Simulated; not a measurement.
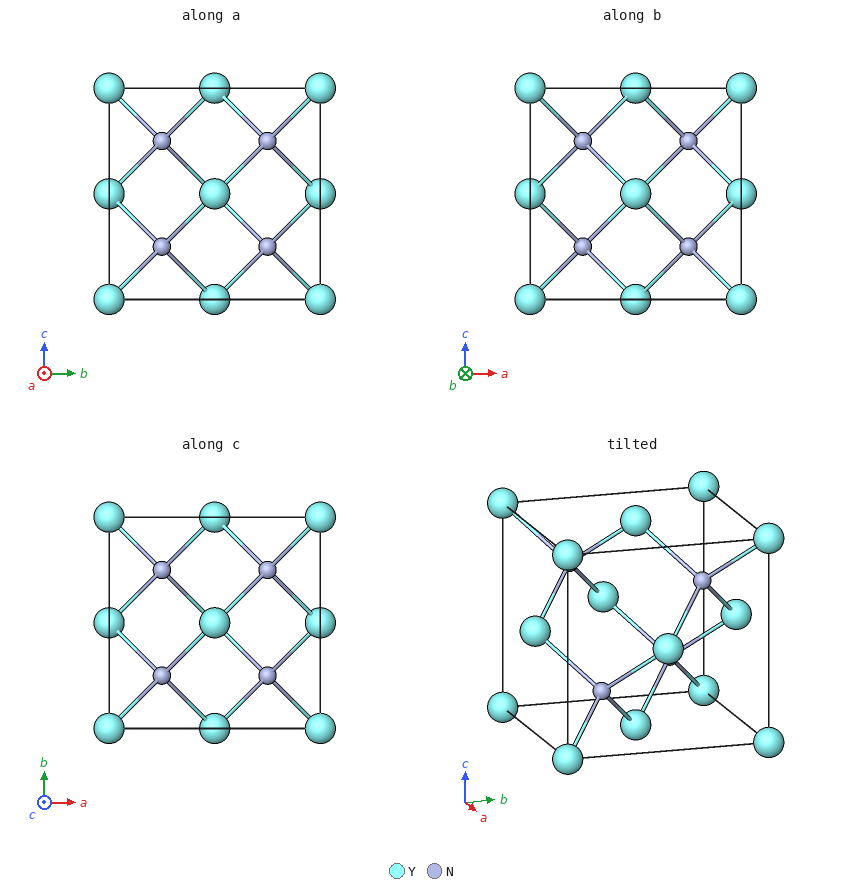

Crystal structure, ball-and-stick style, seen along the a axis, along the b axis, along the c axis and slightly off an axis. The conventional unit cell is drawn as a box.

Lattice parameters: a = 5.340 Å, b = 5.340 Å, c = 5.340 Å, α = 90.00°, β = 90.00°, γ = 90.00°.

Put the structure into a table of Wyckoff sites.

Answer. Space group F-43m (No. 216).
```
atom  site       x       y       z
   Y    4a  0.0000  0.0000  0.0000
   N    4d  0.2500  0.2500  0.7500
```

The cell started as a structure type filled with these elements by a generator (whether the compound takes this form wasn't checked). Earlier steps of the study, as a rule a relaxation of our own, may have changed the cell and positions, so they can lie some per cent off the listed ones. A calculation with the program used it as input.

Time and hardware: the PBE single point behind this (2 atoms in its input) took 0.3 s (wall time) on 2 threads of Intel Xeon 6975P-C (Granite Rapids), with a peak memory of 0.34 GiB. The host was shared, and the program was a development build.
